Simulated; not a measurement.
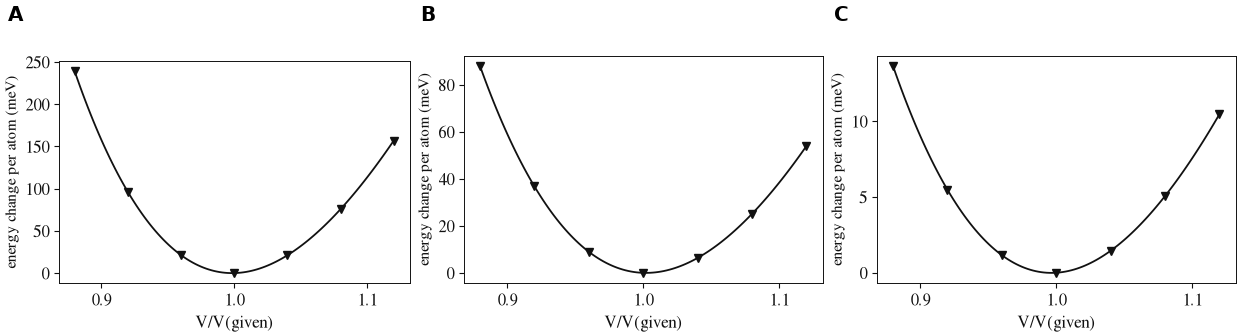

Each panel shows the energy change per atom against V/V(given) for one of these solids: As, P6_3/mmc (No. 194), 19.3 Å³/atom; K, Fm-3m (No. 225), 74.1 Å³/atom; Ru, P6_3/mmc (No. 194), 13.8 Å³/atom.

Method: plane-wave DFT, scalar-relativistic PAW made under PBE with cores redone for the functional, no dispersion; the given relaxed cell is scaled uniformly, energy at zero smearing counts from the unscaled cell, pressure at the given Fermi-Dirac smearing is positive in compression. Level: PBE, no spin polarisation.

**Match the panels to the solids.**

A is Ru (energy change per atom from 0 meV to 239 meV, V0 13.81 Å³/atom, B0 308 GPa); B is As (energy change per atom from 0.00 meV to 87.96 meV, V0 19.29 Å³/atom, B0 78.6 GPa); C is K (energy change per atom from 0.00 meV to 13.64 meV, V0 73.87 Å³/atom, B0 3.56 GPa).

Timing: 21 timed runs behind this (PBE equation of state) took 2.3 to 13 s of wall time each (median 6.7 s), on one thread of Intel Xeon Platinum 8259CL (Skylake/Cascade Lake). The hosts were shared with other jobs. The program was a development build.
